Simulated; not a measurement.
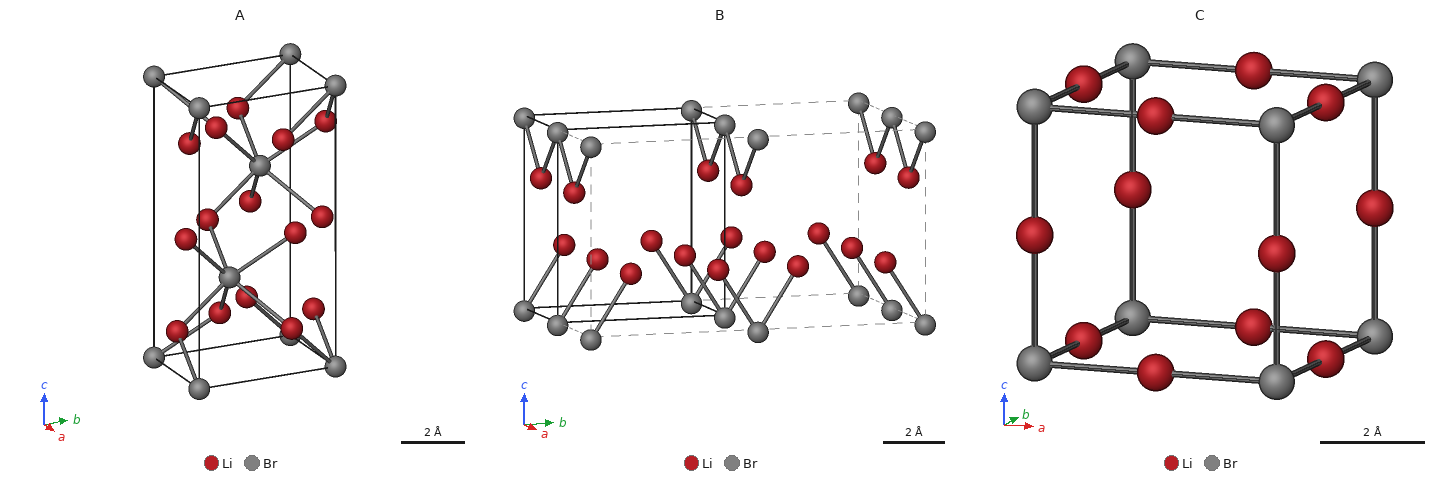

Three structures of Li$_{3}$Br, each relaxed to rest (conventional cells in solid outline, small ones repeated, each panel with its own scale). Method: DFT PBE, scalar-relativistic, plane waves, PAW, without spin polarisation.

**Give the type and space group of each panel.**

A: 12 atoms a cell on a rhombohedral (trigonal R) lattice, R32; B: 4 atoms a cell on a primitive orthorhombic lattice, Pmm2; C: ReO₃ type, Pm-3m.

**Which of these is lowest in energy, and how far above it do the others lie?**

A, then B (+57 meV/atom) and C (+174 meV/atom), energies at zero smearing.

**Collect the results in a table.**

| panel | structure | E − E(lowest) (meV/atom) | volume (Å³/atom) | gap (eV) |
| --- | --- | --- | --- | --- |
| A | R32 | 0 | 24.5 | metal |
| B | Pmm2 | 57 | 32.8 | metal |
| C | Pm-3m | 174 | 32.2 | metal |

Some of these may be structure types tried for this composition rather than known phases, and the most stable form need not be among them. Gaps are taken on the k-mesh, the band path or extra points of each run.

Cost: 3 timed runs behind this (PBE cell relaxation; inputs of 4 atoms) took 23 s to 3.9 min of wall time each, on one thread of various Arm Neoverse and Intel Xeon processors. The hosts were shared, and the program was a development build.
